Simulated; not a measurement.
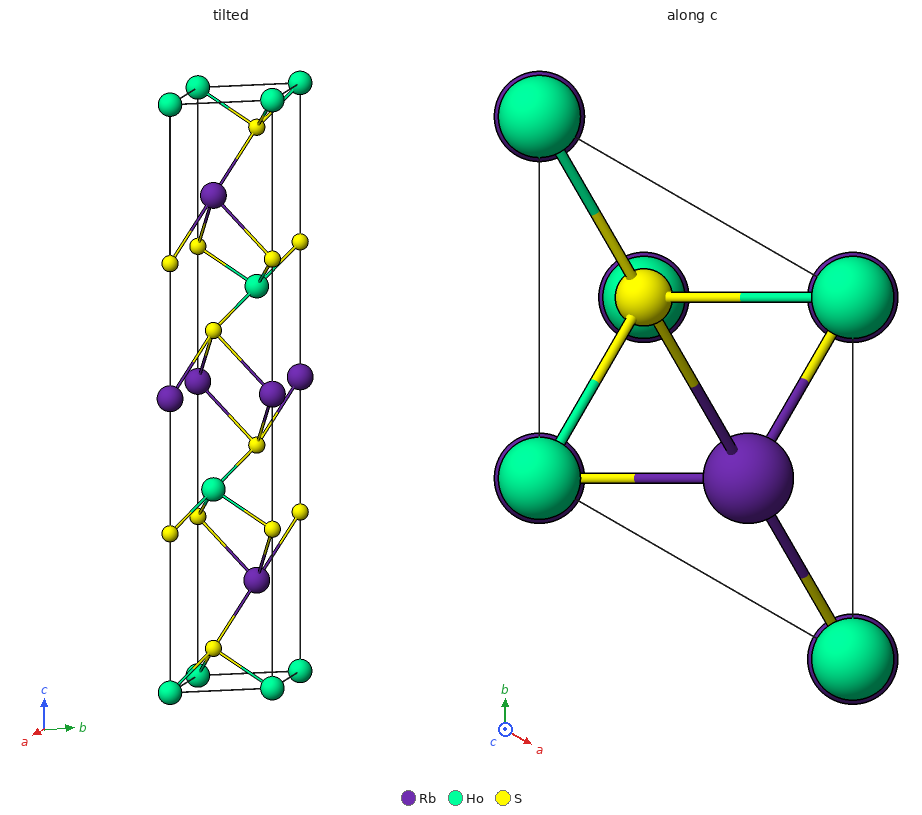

We look at a ball-and-stick model of the crystal slightly off an axis and along the c axis. The parallelepiped is the conventional unit cell.

The lattice constants are a = 4.04 Å, b = 4.04 Å, c = 22.79 Å, α = 90.00°, β = 90.00°, γ = 120.00°.

Connected in the drawing: Ho–S up to 3.45 Å, Rb–S up to 4.18 Å (cut-off distances).

Question: What ratio of elements does the structure have?

Answer: RbHoS2. The cell holds 3 Rb, 3 Ho, 6 S, counting shared atoms by their share.

Question: What are the crystal system and the lattice centring?

Answer: Rhombohedral (trigonal R) lattice; the crystal system is trigonal.

Question: Describe the connectivity.

Answer: With all bonds counted the structure is a three-dimensional framework. Leaving out the bonds to Rb, what remains is HoS2 layers parallel to (001).

The model was built from a structure type known for this compound. Earlier steps of the study, as a rule a relaxation of our own, may have changed the cell and positions, so they can lie some per cent off the listed ones. It was run through an electronic-structure code as a DFT input.

The run behind this (4 atoms in its input, 3 SCF iterations) took 43 s on 4 threads of Arm Neoverse V2, with a peak memory of 1.4 GiB. The command was `dft run input.yaml --threads 4 --pin off --max-ram 9216MiB --backend cpu --events-out ev --progress --plain --runs-dir out`. The host was shared with other jobs. The program was a development build.
